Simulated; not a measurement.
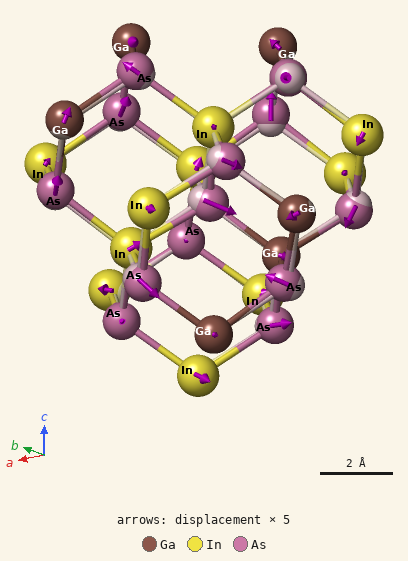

A relaxation of a crystal of Ga$_{10}$In$_{22}$As$_{32}$ (a generated structure, set up in P1). The starting structure is drawn faded, the final one solid; purple arrows show the displacements, magnified 5 times.

The picture is a ball-and-stick view of the atoms within 5.0 Å of the atom that moves most (axes of the cell of the calculation), seen from a free direction.

Theory: DFT, PBEsol, PAW, plane waves. (plane-wave cutoff 420 eV; k-point mesh 1 × 1 × 1; mesh shifted by (0.5, 0.5, 0.5); no spin polarisation; cell relaxed at fixed shape; force threshold 0.03 eV/Å; at most 80 steps)

Q: Atoms of which element are displaced furthest, and by how much?

A: Arsenic: up to 0.20 Å, against 0.13 Å for indium.

Q: Describe the change and its energy.

A: Over 4 geometry steps the energy falls by 38.7 meV per atom. The largest force component goes from 1.5 to 0.0055 eV/Å. The pressure goes from 0.89 to 0.00 GPa. The atom that moves furthest relative to the cell is an As atom (0.20 Å along [−2 −2 −1]). By element the largest moves are As 0.20 Å, In 0.13 Å, Ga 0.11 Å. Cell: a = b = c 11.910 → 11.921 Å (+0.1 %). Volume +0.3 %. Among the contacts that change: As–Ga 2.607 → 2.452 Å, As–Ga 2.625 → 2.487 Å, As–Ga 2.613 → 2.478 Å, As–In 2.548 → 2.676 Å. Bond angles that change, for instance: Ga–As–In 109.1° → 114.8°, In–As–In 109.4° → 104.2°, As–Ga–As 108.1° → 113.2°. The space group stays P1 (No. 1). Cost: 10 s on 1 × NVIDIA GB300 Max-Q with 8 threads of Arm Neoverse-V2, peak memory 2.3 GiB.
